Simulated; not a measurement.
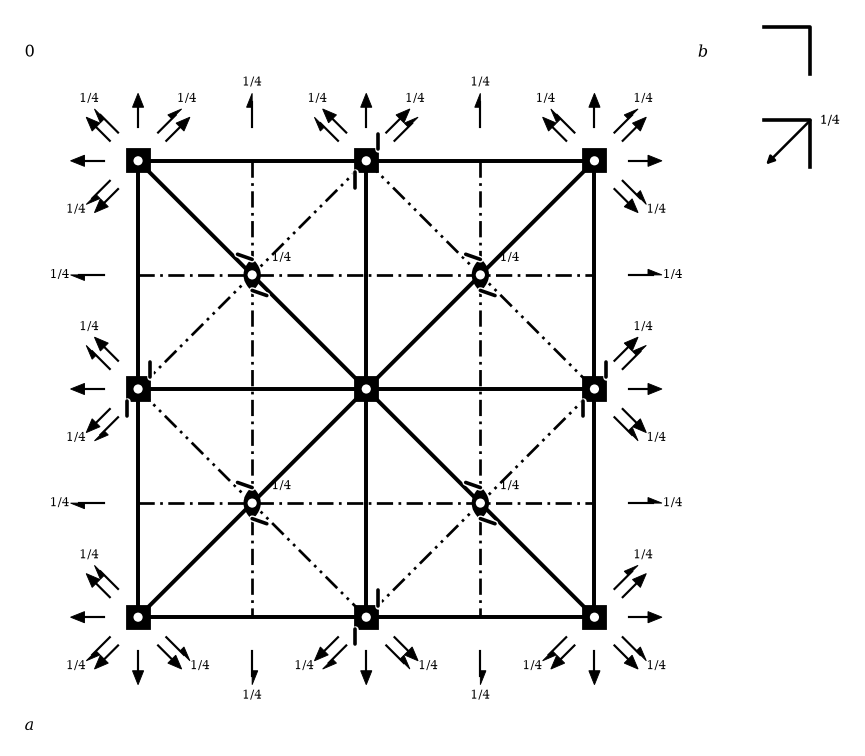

Symmetry elements of a space group, projected down c, computed from the operations of a computed or model structure of composition CaB4, which need not be its known form.

Graphical symbols as in the International Tables (origin upper left, heights as fractions; handed screw axes are marked by their printed symbols).

### Identify the space group.

I4/mmm, No. 139; body-centred tetragonal, point group 4/mmm, 32 general positions a cell.

### List the elements shown.

4₂ axes along c at (0, 1/2), (1/2, 0); 4 axes along c at (0, 0), (1/2, 1/2); 2₁ axes along c at (1/4, 1/4), (1/4, 3/4), (3/4, 1/4), (3/4, 3/4); inversion centres at (0, 0), (0, 1/2), (1/4, 1/4; c height 1/4), (1/4, 3/4; c height 1/4), (1/2, 0), (1/2, 1/2), (3/4, 1/4; c height 1/4), (3/4, 3/4; c height 1/4); mirror planes holding c and [1 1 0] or [−1 1 0]; e glide planes holding c and [1 1 0] or [−1 1 0]; mirror planes normal to a, at x = 0, 1/2; n glide planes normal to a, at x = 1/4, 3/4; mirror planes normal to b, at y = 0, 1/2; n glide planes normal to b, at y = 1/4, 3/4; a mirror plane normal to c at height 0; an n glide plane normal to c at height 1/4; 2 axes along [1 1 0] at heights 0, 1/4; 2 axes along [−1 1 0] at heights 0, 1/4; 2 axes along a at height 0; 2 axes along b at height 0; 2₁ axes along [1 1 0] at heights 0, 1/4; 2₁ axes along [−1 1 0] at heights 0, 1/4; 2₁ axes along a at height 1/4; 2₁ axes along b at height 1/4. Heights repeat every half period; positions are (a, b) fractions, modulo 1.

### Write the general positions (in any order).

For each centring vector (0, 0, 0), (1/2, 1/2, 1/2):
x, y, z
−x, −y, −z
−y, x, z
y, −x, −z
−x, −y, z
x, y, −z
y, −x, z
−y, x, −z
x, −y, −z
−x, y, z
−y, −x, −z
y, x, z
−x, y, −z
x, −y, z
y, x, −z
−y, −x, z

Cost: the PBE cell relaxation behind this (5 atoms in its input) took 55 s on one thread of Arm Neoverse V2, with a peak memory of 0.48 GiB. Command: `dft run input.yaml --threads 1 --pin off --max-ram 2048MiB --backend cpu --events-out ev --progress --plain --runs-dir out`. The host was shared, and the program was a development build.
